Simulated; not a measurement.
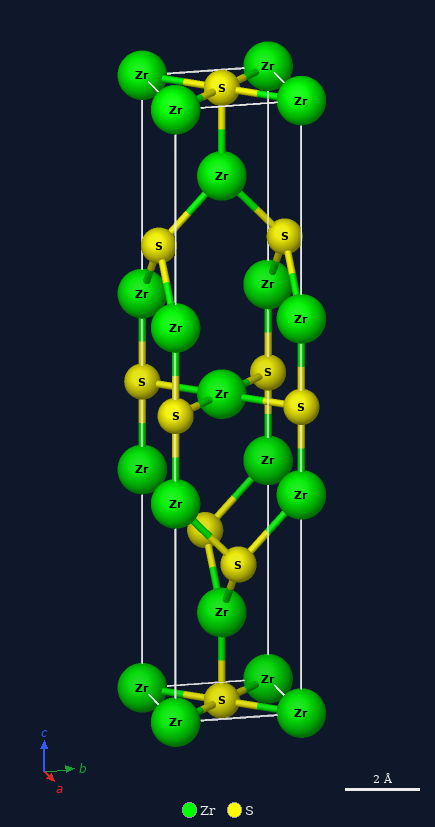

Shown here is a ball-and-stick view of the crystal, taken slightly off an axis. The conventional unit cell is outlined; an atom on or near a face, edge or corner is repeated at each equivalent position. Cell: a = 3.54 Å, b = 3.54 Å, c = 17.33 Å, α = 90.00°, β = 90.00°, γ = 90.00°.

Provenance: a random cell made by a generator, so it need not be a real form of the compound. Earlier steps of the study may have refined or changed the cell and positions. It was run through an electronic-structure code as a DFT input.

### What structure is drawn here?

The formula is Zr3S2. It is body-centred tetragonal, space group I-4m2 (No. 119). There are 10 atoms in the cell: 6 Zr, 4 S. Zr takes two kinds of site: 4e with three S at about 2.5 to 2.6 Å; 2a with four S in a square planar arrangement at about 2.5 Å. S takes two kinds of site: 2c with four Zr at about 2.6 Å; 2b with six Zr in an octahedral arrangement at about 2.5 Å. Some metal-metal contacts may not be counted. The bonds build a three-dimensional framework.

Results below were computed with DFT PBE, scalar-relativistic, plane waves, PAW; the settings were a 420 eV plane-wave basis, k-points about 0.18 Å⁻¹ apart, Gaussian smearing of 0.1 eV, no spin polarisation.

### What is the electronic character?

No gap: in this calculation bands cross the Fermi level.

### What charge does Bader's analysis assign to each element?

Zr +1.03 to +1.07 e; S -1.80 to -1.34 e.

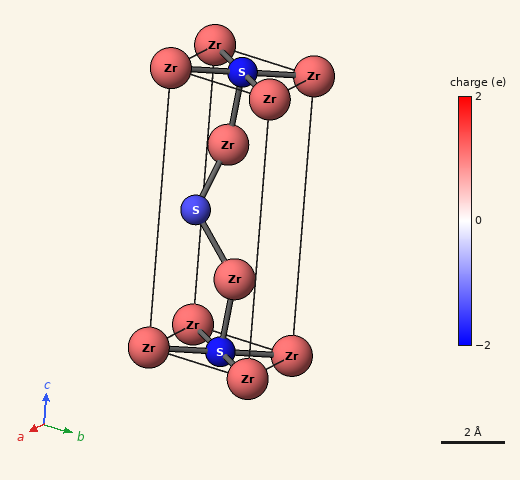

The atoms coloured by those charges. The run's cell of 5 atoms is drawn in a reduced setting, so axes and origin can differ from the first picture.

### Is the structure in equilibrium?

Yes. All forces vanish to within 0.01 eV/Å. The pressure is 0.0 GPa, close to zero.

Run time: the PBE single point behind this (5 atoms in its input) took 4.3 min of wall time on one thread of Intel Xeon at 2.7 GHz, with a peak memory of 1.2 GiB. Command: `dft run input.yaml --threads 1 --pin off --max-ram 2560MiB --backend cpu --events-out ev --progress --plain --runs-dir out`. The host was shared with other jobs. The program was a development build.
